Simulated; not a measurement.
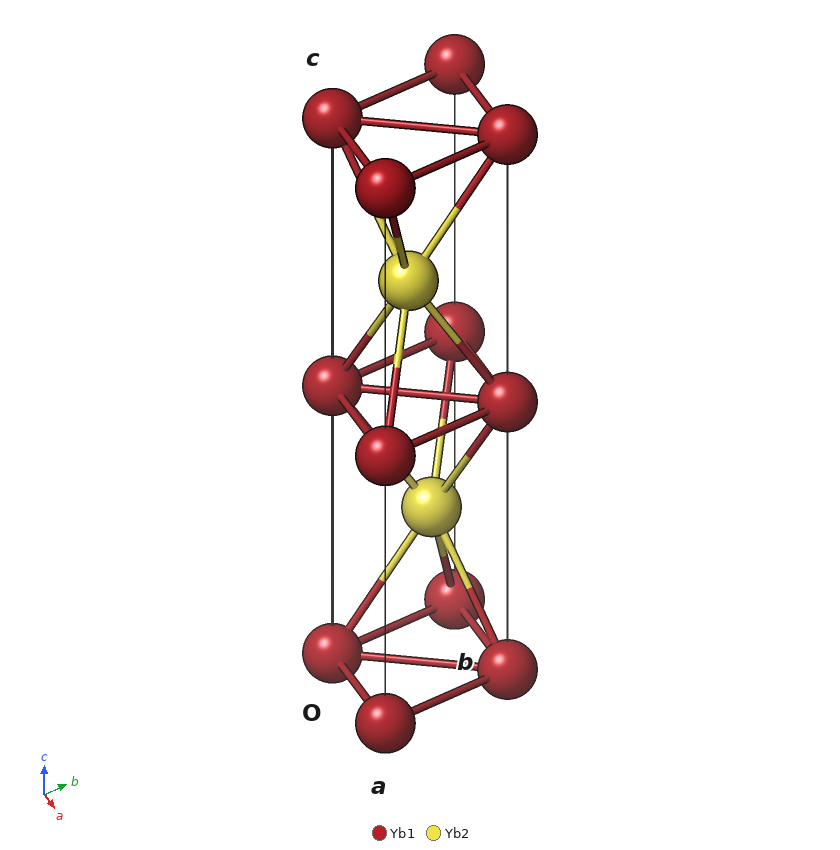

For Yb, coordinates from a relaxation with the program, DFT, BLYP, plane waves (420 eV) with PAW, scalar-relativistic; the starting structure was generated, so it need not be a known form of this composition: one unit cell; atoms that symmetry makes equivalent share a colour (atoms on faces, edges and corners are repeated). All values are computed from the atomic coordinates in the standard setting (tolerance 0.002 Å).

a = 3.755 Å, b = 3.755 Å, c = 12.258 Å, α = 90.00°, β = 90.00°, γ = 120.00°; space group No. 194, P6_3/mmc.

One atom of each site: Yb1 (0, 0, 0); Yb2 (1/3, 2/3, 1/4).

Question: Give the multiplicity, Wyckoff letter and site symmetry of each site.

Answer:
```tsv
site	Wyckoff	symmetry
Yb1	2a	-3m.
Yb2	2c	-6m2
```

Question: How many free positional parameters does the structure have?

Answer: 0: Yb1 0, Yb2 0.

The BLYP relaxation behind this (4 atoms in its input) needed 39 s on 2 threads of Intel Xeon Platinum 8375C (Ice Lake). The host was shared with other jobs. The program was a development build.
